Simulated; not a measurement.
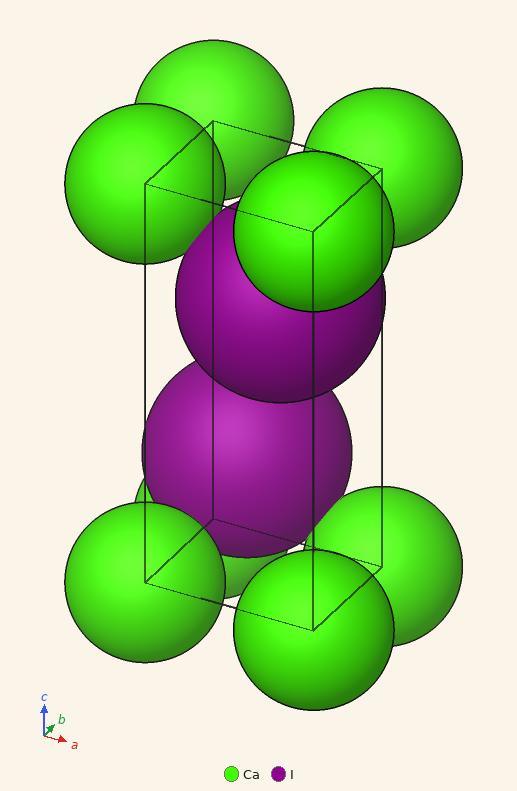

The crystal in a space-filling representation, seen slightly off an axis. The parallelepiped is the conventional unit cell.

CaI$_{2}$, cadmium iodide (CdI₂, 1T) type, space group P-3m1 (No. 164), a = 4.252 Å, b = 4.252 Å, c = 7.212 Å, α = 90.00°, β = 90.00°, γ = 120.00°. The initial geometry was a structure type filled with these elements by a generator (whether the compound takes this form wasn't checked). The cell was then strained or its atoms displaced on purpose. It was run through an electronic-structure code as a DFT input.

This one geometry was computed with an electronic-structure code (DFT, plane waves, PAW) at three levels of theory: PBE, HSE06 and r2SCAN.

### How does the band gap change with the level of theory?

PBE: a gap of 3.32 eV, indirect; r2SCAN: a gap of 3.79 eV, indirect; HSE06: a gap of 4.39 eV, indirect.

### Collect the results in a table.

| level | cutoff (eV) | k-mesh of the run's cell | gap (eV) | pressure (GPa) |
| --- | --- | --- | --- | --- |
| PBE | 420 | 6×6×4 | 3.32 | 2.4 |
| HSE06 | 420 | 6×6×4 | 4.39 | 2.2 |
| r2SCAN | 500 | 6×6×4 | 3.79 | 2.1 |

Gaps are taken on the k-mesh or band path of each run.

Wall time of the runs with 3 atoms in the input: PBE single point, 2 s; r2SCAN single point, 4.3 s; HSE06 single point, 86 s. They ran on 4 threads (processor not recorded). The times give a sense of scale, and aren't a controlled comparison. The program was a development build.
